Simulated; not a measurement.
Consider ThS.

The calculation's input:

```
crystal:
  lattice:
    - [0.0, 2.8833581242, 2.8833581242]
    - [2.8833581242, 0.0, 2.8833581242]
    - [2.8833581242, 2.8833581242, 0.0]
  atoms:
    - { symbol: Th, position: [0.5, 0.5, 0.5] }
    - { symbol: S, position: [0.0, 0.0, 0.0] }
basis:
  ecutwfc: 420
  ecutrho_ratio: 4
kpoints:
  mp_grid: { grid: [6, 6, 6] }
hamiltonian:
  xc: hse06
scf:
  occupations: { method: gaussian, width: 0.05 }
output:
  forces: true
  stress: true
  eigenvalues: true
  write_density: true
  write_potential: true
  elf: true
  volumetric_format: npy
```

Run with:

```sh
dft run input.yaml --threads 4 --pin off --max-ram 8192MiB --backend cpu --events-out ev --progress --plain --runs-dir out
```

Below, planes, directions and counts refer to the conventional cell (a = 5.77 Å, b = 5.77 Å, c = 5.77 Å, α = 90.00°, β = 90.00°, γ = 90.00°).

Space group Fm-3m; started from the rocksalt prototype; changed on purpose from its base cell (volume × 1.040); computed pressure about −5 GPa in this cell.

All numbers below come from DFT HSE06, scalar-relativistic, plane waves, PAW.

What will maps of the valence pseudo-density and electron localisation function show?

Answer. Th–S (2.88 Å): ρ at the midpoint is about 0.29 e/Å³; the ELF peaks at about 0.85 in the valence shell of S, 0.8 Å from its nucleus, and drops to about 0.15 between the two atoms; no localised pair shows between them.

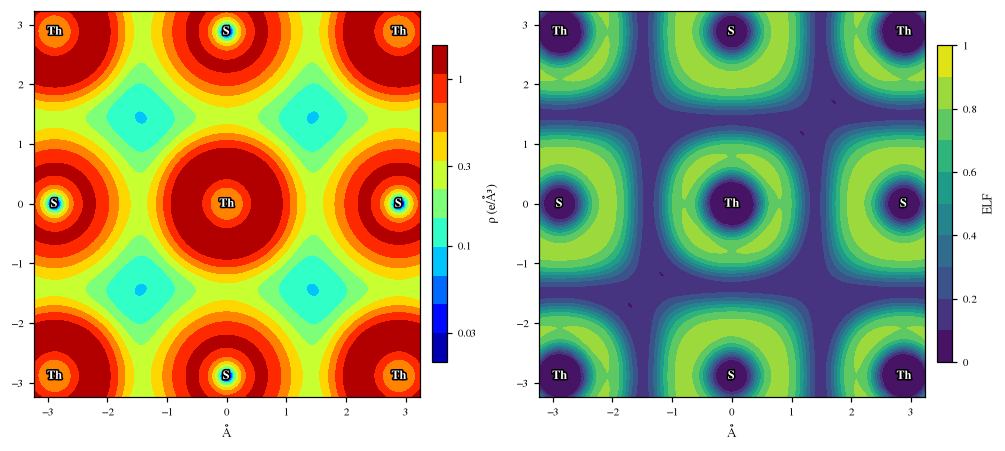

Computed valence pseudo-density and electron localisation function on the (100) plane of the conventional cell, in this order. 

Core electrons are frozen (PAW), and the valence fields are smoothed inside the atomic spheres.

Cost: the HSE06 single point behind this (2 atoms in its input) needed 15 s (wall time) on 4 threads of Arm Neoverse V1, with a peak memory of 1.4 GiB. The host was shared, so the time is rough. The program was a development build.
